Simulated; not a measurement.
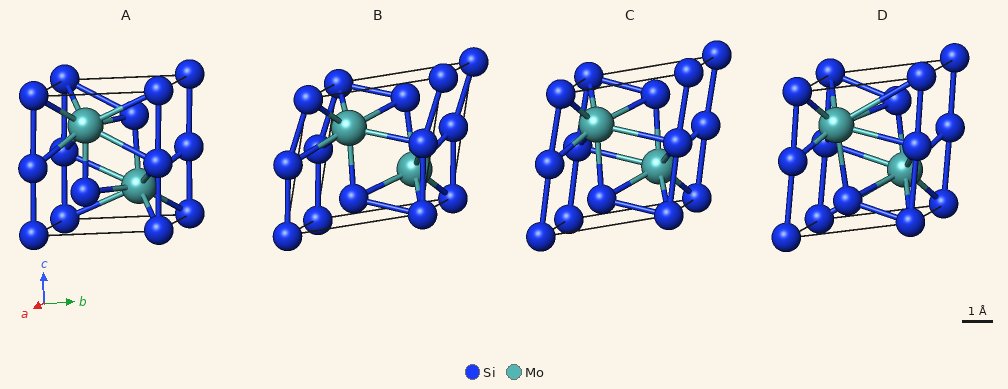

4 geometries from one relaxation of crystalline Si2Mo (built on the Cs2Pt-194 type type), in shuffled order. A ball-and-stick model of the cell of the calculation, seen slightly off an axis.

Case: shaken.

Computed with DFT, PBEsol, plane waves, PAW. Settings: plane-wave cutoff 420 eV; k-point mesh 6 × 6 × 4; occupations fermi dirac; smearing width 0.05 eV; no spin polarisation; cell and atoms relaxed; force threshold 0.01 eV/Å; at most 120 steps.

Order the frames from highest to lowest energy.

Answer. A, D, C, B. They are steps 0, 3, 5, 21, at +433 meV per atom, +228 meV per atom, +30.5 meV per atom relative to the last. After 16 accepted moves (21 points after the start) the energy has fallen by 433 meV per atom. The largest force component goes from 1.6 to 0.0065 eV/Å. The pressure goes from 4.89 to 0.00 GPa. The line search rejected the trial steps at points 7, 11, 13 of the run, counted from 0. At 2 points the geometry stayed and the basis and grid were re-selected for the new cell (energy shift of 3.7 meV per atom at most each time). The atom that moves furthest relative to the cell is a Si atom (0.47 Å roughly along [1 2 −2]). By element the largest moves are Si 0.47 Å, Mo 0.45 Å. The volume changes by +0.7 %, with a 4.359 → 4.173 Å (−4.3 %), b 4.441 → 4.785 Å (+7.7 %), c 4.849 → 4.829 Å (−0.4 %), α 89.7° → 74.6°, β 89.8° → 90.0°, γ 118.7° → 115.9°. Some distances before and after: Mo–Si 2.922 → 3.926 Å, Mo–Si 2.905 → 3.828 Å, Si–Si 3.542 → 2.625 Å, Si–Si 3.401 → 2.625 Å. Bond angles that change, for instance: Si–Si–Mo 68.7° → 105.5°, Mo–Si–Mo 88.8° → 118.9°, Mo–Si–Mo 89.7° → 118.9°. The space group (tolerance 0.01 Å) goes from P1 (No. 1) to Cm (No. 8).

Run time: the PBEsol relaxation behind this (6 atoms in its input) took 2.4 min of wall time on 2 threads of Arm Neoverse V2, with a peak memory of 0.43 GiB. Command: `dft run input.yaml --threads 2 --pin off --max-ram 2211MiB --backend cpu --events-out ev --progress --plain --runs-dir out`. The host was shared, and the program was a development build.
